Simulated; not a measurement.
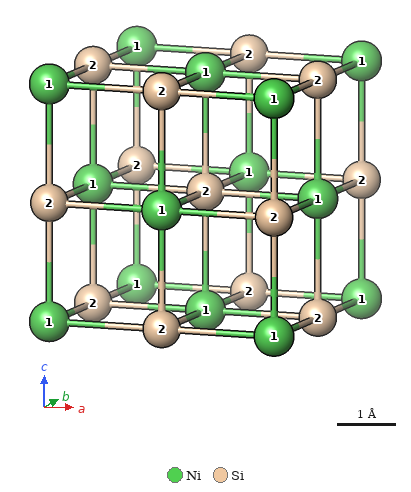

The structure as given in the input (ball-and-stick view of the cell 4 times as large as that of the calculation, set on its symmetry axes, seen slightly off an axis; atoms are numbered from 1 in the order of the input).

# Run report: NiSi, single-point calculation

- system: NiSi (Fm-3m, 2 atoms in the cell)
- method: DFT, PBEsol, PAW with the program's default frozen-core files, scalar-relativistic, no spin polarisation

Its volume is 0.72 times that of the source entry. It belongs to a series of runs on one base structure; here: volume scaled by 0.72, PAW files. Figures and captions count atoms from 1; the log counts them from 0 in places.

**Log**
```
Engine: dft, x86_64-unknown-linux-gnu
Pseudopotentials: kind: paw
Pseudopotential: Ni, paw, valence charge 18, recommended cutoff 420 eV (normal), Ni.paw
Pseudopotential: Si, paw, valence charge 4, recommended cutoff 420 eV (normal), Si.paw
Functional definition: PBEsol
  exchange = pbesol_x
  correlation = pbesol_c
Crystal: 2 atoms, lattice volume = 18.495 Å³
Basis set: ecut = 420 eV, 339 PW (Γ), exchange–correlation on 40×40×40 points (8 copies of the dense FFT grid, shifted against one another)
Bands: 15, of which v1, the nominal top of the filled ones, is band 11 counted from 1 (10 counted from 0)
Symmetry: 48 space group operations
Space group: Fm-3m (ITA 225), of the structure as read, at distance tolerance 2.6e-5 Å
k-points: 104 of 2744
Non-local potential: Ni, projectors of the file, l = 0: 3, l = 1: 2, l = 2: 3, l = 3: 1
Non-local potential: Si, projectors of the file, l = 0: 2, l = 1: 2, l = 2: 2
PAW form: soft (Blöchl's): semilocal exchange-correlation on the pseudo side does not see the compensation charge
PAW frozen core: Ni, regenerated for the run's functional, and the local potential with it (the file was generated under x = pbe(κ = 0.804, μ = 0.2195149727645171), c = pbe(β = 0.06672455060314922))
PAW frozen core: Si, regenerated for the run's functional, and the local potential with it (the file was generated under x = pbe(κ = 0.804, μ = 0.2195149727645171), c = pbe(β = 0.06672455060314922))
PAW one-centre angular grid: Ni, 590 points (default); XC on 64 Gauss nodes
PAW one-centre angular grid: Si, 110 points (default); XC on 64 Gauss nodes
Initial density: superposition of atomic densities (neutral atoms: chi_scale 0, normalization atom), corrected by the library's trained network
Initial wavefunctions: pseudopotential atomic-orbital guess
Functional: x = pbesol(κ = 0.804, μ = 0.12345679012345678), c = pbesol(β = 0.046)
SCF iter   1: F=—  HF=-6424.792295 eV  |F-HF|=—  |Δ(HF+E_count)|=         —  Δρ=3.82e-2  dr2=1.56e-1  ethr=1.77e-3  ⟨swp⟩=5.0  Hψ=7841  notcnv=0
preconditioner: auto → none  [metal: Δε(μ)=0.067 eV  Ē_g=11.187 eV  σ=0.080 eV  W_gap=0.21  n_scr=8 (ndim 8)  ℏωp=32.3 eV  f_vac=0.000  D(μ)=0.96/eV (n_scr^D=14)  sad-step TF]
SCF iter   2: F=—  HF=-6424.773535 eV  |F-HF|=—  |Δ(HF+E_count)|=   1.88e-2  Δρ=1.67e-2  dr2=3.41e-2  ethr=7.11e-4  ⟨swp⟩=2.0  Hψ=2762  notcnv=0  defer=14
SCF iter   3: F=—  HF=-6424.768091 eV  |F-HF|=—  |Δ(HF+E_count)|=   5.44e-3  Δρ=2.36e-3  dr2=7.27e-4  ethr=1.55e-4  ⟨swp⟩=2.0  Hψ=1837  notcnv=0  defer=14
SCF iter   4: F=—  HF=-6424.767968 eV  |F-HF|=—  |Δ(HF+E_count)|=   1.23e-4  Δρ=2.59e-4  dr2=3.69e-6  ethr=3.30e-6  ⟨swp⟩=2.0  Hψ=1979  notcnv=0  defer=14
SCF iter   5: F=—  HF=-6424.767983 eV  |F-HF|=—  |Δ(HF+E_count)|=   1.48e-5  Δρ=2.58e-5  dr2=7.92e-8  ethr=1.68e-8  ⟨swp⟩=2.0  Hψ=2582  notcnv=0  defer=14
SCF iter   6: F=-6424.767983 eV  HF=-6424.767983 eV  |F-HF|=1.11e-9  |Δ(HF+E_count)|=   3.70e-8  Δρ=3.36e-6  dr2=7.23e-10  ethr=3.60e-10  ⟨swp⟩=6.7  Hψ=9840  notcnv=0
SCF 1 converged in 6 iterations: F = -6424.767983 eV  dr2 = 7.23e-10
  greatest PAW one-centre occupation: 1.002 electrons in one spin orbital (limit 2), on the Ni atom at site 0 (counted from 0), in its partial waves of l = 1
```

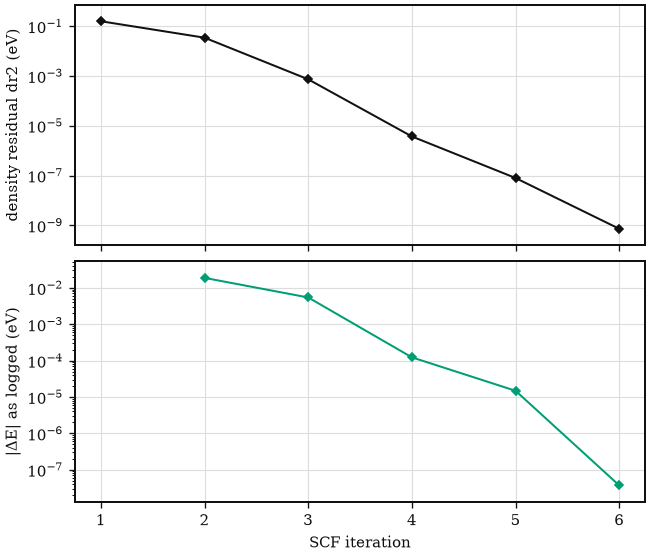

Convergence of the self-consistent field: density residual dr2 and size of the energy change against the SCF iteration. The residual falls at every step.

```
SCF converged after 6 iterations
Free energy (F): -6424.767983 eV
Harris-Foulkes:  -6424.767983 eV  (|F-HF|=1.11e-9)
Internal energy: -6424.747264 eV  (E = F + TS)
E sigma→0 (E₀):  -6424.757623 eV
Entropy (-TS):   -0.020718 eV (-10.359 meV/atom)
Fermi energy:    20.325442 eV
--- Per-component energies (eV) ---
  E_band       = -223.493687
  E_kinetic    = 345.209772
  E_local      = -3961.862210  (includes V_loc(G=0)·N_el)
  E_nonlocal   = 666.430628
  E_hartree    = 1711.520749
  E_xc         = -147.758271
  E_vxc        = -167.340664  (∫ρ·V_xc dr)
  E_paw        = -2095.828589  (= ΣΔE_a)
  E_vpaw       = -528.974067  (= ΣTr[D̂ρ^β])
  E_aug_tail   = 0.000493  (compensation charges beyond the density's cutoff)
  E_ewald      = -2942.688686
  E_core_change = 0.228850  (= ΣΔE_core)
  E_smearing   = -0.020718  (= −TS)
  E_closure    = -0.000000  (closes the sum)
  Σ components = -6424.767983   (vs F -6424.767983, Δ=0.00e0)
--- Forces (eV/Å), atoms counted from 1 ---
  atom   1  Ni    -0.00000000    -0.00000000     0.00000000
  atom   2  Si     0.00000000    -0.00000000    -0.00000000
  max |Σ_I F_I| component: 3.62e-31 eV/Å
--- Stress (GPa, compression-positive) ---
      105.811309      -0.000000      -0.000000
       -0.000000     105.811309       0.000000
        0.000000       0.000000     105.811309
  P = ⅓ Tr σ = 105.8113 GPa (1058.113 kbar)
--- Band table (eV; the first three rows and the last of 104) ---
  k-point 0: bands = ["-84.0521", "-44.6399", "-44.6399", "-44.6399", "4.8942", "15.8860", "15.8860", "15.8860", "16.0456", "16.0456", "26.0924", "26.0924", "26.0924", "31.7159", "31.7159"]
  k-point 1: bands = ["-84.0519", "-44.6418", "-44.6403", "-44.6403", "5.0264", "15.8020", "15.9007", "15.9007", "16.0284", "16.0284", "25.4269", "26.1346", "26.1346", "30.8010", "31.8284"]
  k-point 2: bands = ["-84.0515", "-44.6470", "-44.6414", "-44.6414", "5.4202", "15.5459", "15.7795", "15.7795", "16.1524", "16.1524", "23.8661", "26.2453", "26.2453", "30.1091", "32.0065"]
  k-point 103: bands = ["-84.0496", "-44.6661", "-44.6617", "-44.6557", "11.5665", "13.4514", "13.7248", "15.1031", "17.6249", "18.3433", "18.5205", "18.8138", "20.1724", "30.7591", "31.8638"]
--- Löwdin populations: 2 sites ---
  site symbol       q [e]
     0     Ni     17.6359
     1     Si      4.1510
  spilling = 0.009689 (of n_electrons = 22.000000)
```

**File populations.tsv**
```
# site	symbol	l	j	q
# orbitals = lowdin
# n_electrons = 22.000000
# spilling = 0.009689
0	Ni	0_3S	-	1.973113
0	Ni	0_4S	-	0.642234
0	Ni	1_3P	-	5.982116
0	Ni	2_3D	-	9.038397
1	Si	0_3S	-	1.329025
1	Si	1_3P	-	2.821957
```

**File v_z.tsv**
```
# z_ang	v_es[eV]	v_tot[eV]
# format = dft-planar-average/11
# xc	pbesol
# density_cutoff_ev	1680
# datasets	Ni=:simpson_from_first_knot:soft:shift=-1124341	Si=:simpson_from_first_knot:soft:shift=-540422
# lattice	0.000000000	2.098977260	2.098977260
# lattice	2.098977260	0.000000000	2.098977260
# lattice	2.098977260	2.098977260	0.000000000
# sites	2
# site	28	0.000000000	0.000000000	0.000000000
# site	14	2.098977260	2.098977260	2.098977260
0.000000	3.806759e0	-1.030892e1
0.148420	4.088445e0	-9.963940e0
0.296840	4.895770e0	-8.972182e0
0.445260	6.047956e0	-7.563249e0
0.593680	7.063394e0	-6.249435e0
0.742101	7.567364e0	-5.462136e0
0.890521	7.506626e0	-5.381421e0
1.038941	6.920400e0	-5.966082e0
1.187361	5.985423e0	-6.952605e0
1.335781	5.172854e0	-7.821001e0
1.484201	4.875913e0	-8.141545e0
1.632621	5.172854e0	-7.821001e0
1.781041	5.985423e0	-6.952605e0
1.929461	6.920400e0	-5.966082e0
2.077881	7.506626e0	-5.381421e0
2.226302	7.567364e0	-5.462136e0
2.374722	7.063394e0	-6.249435e0
2.523142	6.047956e0	-7.563249e0
2.671562	4.895770e0	-8.972182e0
2.819982	4.088445e0	-9.963940e0
```

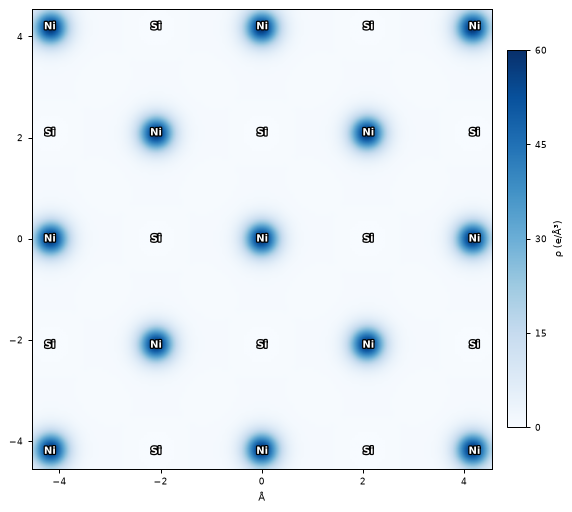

Valence electron density on the (100) plane of the conventional cell. Si–Ni (2.10 Å): the density is about 0.65 e/Å³ at the midpoint. Away from the nuclei the density in this plane falls to 0.33 e/Å³ at its lowest. In a PAW calculation such maps are meaningful between the atoms, not at the nuclei.

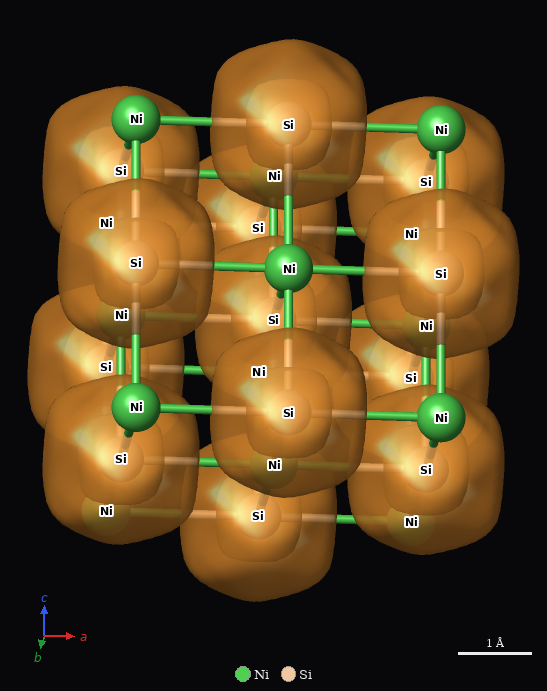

Isosurface of the ELF at 0.45 (orange), seen at an oblique angle. Core shells and regions of very low density are left out. Sticks mark near contacts. The outline is the cell set on symmetry axes. Values along some short contacts: Si–Ni (2.10 Å): the ELF peaks at about 0.65 between the atoms.

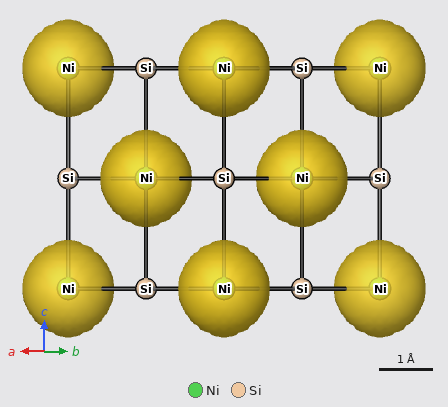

Isosurface of the valence charge density (pseudo) at 0.8 e/Å³ (yellow), seen along [110]. Sticks mark near contacts. The outline is the cell set on symmetry axes. At this value the density breaks into separate islands; it holds about 70 % of the electrons treated as valence (semicore included). It is pinched off along the Si–Ni (2.10 Å) contacts. On the grid the lowest density along these lines, outside the cores, is 0.55 e/Å³ (Si–Ni, 2.10 Å).

This output came from the following input.

**Input**
```yaml
crystal:
  lattice:
    - [0.0, 2.0989772605, 2.0989772605]
    - [2.0989772605, 0.0, 2.0989772605]
    - [2.0989772605, 2.0989772605, 0.0]
  atoms:
    - { symbol: Ni, position: [0.0, 0.0, 0.0] }
    - { symbol: Si, position: [0.5, 0.5, 0.5] }
kpoints:
  mp_grid: { grid: [14, 14, 14] }
scf:
  occupations: { method: fermi_dirac, width: 0.08 }
hamiltonian:
  xc: pbesol
  pseudopotentials: { kind: paw }
output:
  forces: true
  stress: true
  eigenvalues: true
  populations: true
  write_density: true
  write_potential: true
  elf: true
  volumetric_format: npy
```

Run as:
```bash
dft run input.yaml --threads 1 --pin off --max-ram 2048MiB --backend cpu --events-out ev --progress --plain --runs-dir out
```

**Summary**

| quantity | value |
| --- | --- |
| outcome | converged |
| space group (tolerance 0.01 Å) | Fm-3m (225) |
| electrons treated | 22 |
| free energy | −6424.7680 eV |
| Fermi energy | 20.325 eV |
| pressure | 105.81 GPa |
| largest force (length of the vector) | under 0.001 eV/Å |
| hardware | 1 thread of Intel Xeon (Granite Rapids), 64 GiB of memory available, shared host |
| wall time | 1.7 s |
| peak memory | 0.38 GiB |

**Remarks**

The run has no spin polarisation, so a magnetic state may lie lower. The cell is under a pressure of 106 GPa at this level, so it is not at its volume of zero pressure.
